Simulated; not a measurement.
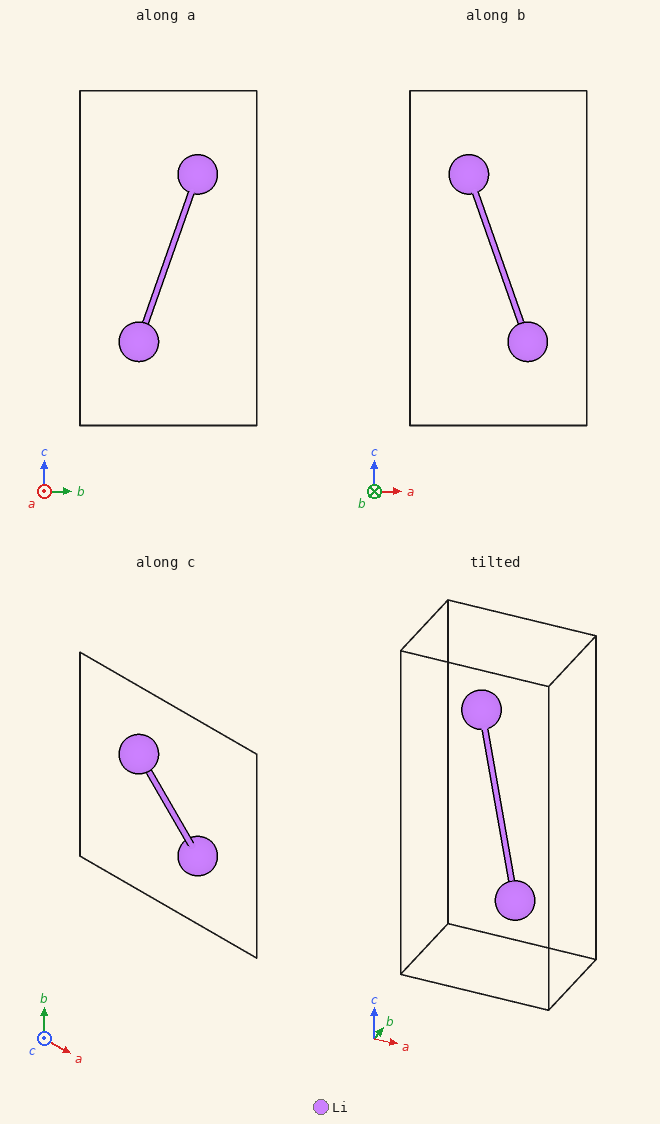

Figure: ball-and-stick view along the a axis, along the b axis, along the c axis and slightly off an axis. The wireframe shows the conventional unit cell.

Lattice parameters: a = 3.0906 Å, b = 3.0906 Å, c = 5.0749 Å, α = 90.000°, β = 90.000°, γ = 120.000°.

Question: From the views, write a CIF with its space group and independent sites.

Answer:
```cif
data_structure
_symmetry_space_group_name_H-M 'P 63/m m c'
_symmetry_Int_Tables_number 194
_cell_length_a 3.0906
_cell_length_b 3.0906
_cell_length_c 5.0749
_cell_angle_alpha 90.000
_cell_angle_beta 90.000
_cell_angle_gamma 120.000
_cell_volume 41.98
loop_
_atom_site_label
_atom_site_type_symbol
_atom_site_symmetry_multiplicity
_atom_site_Wyckoff_symbol
_atom_site_fract_x
_atom_site_fract_y
_atom_site_fract_z
_atom_site_occupancy
Li1 Li 2 d 0.3333 0.6667 0.7500 1
```

Its origin is a structure type filled with this element by a generator (whether the element takes this form wasn't checked). The cell was then set to another volume. It was relaxed at fixed volume with DFT r2SCAN, scalar-relativistic, plane waves, PAW.

The r2SCAN fixed-volume relaxation behind this (2 atoms in its input) took 3.9 s on 2 threads (processor not recorded). The program was a development build.
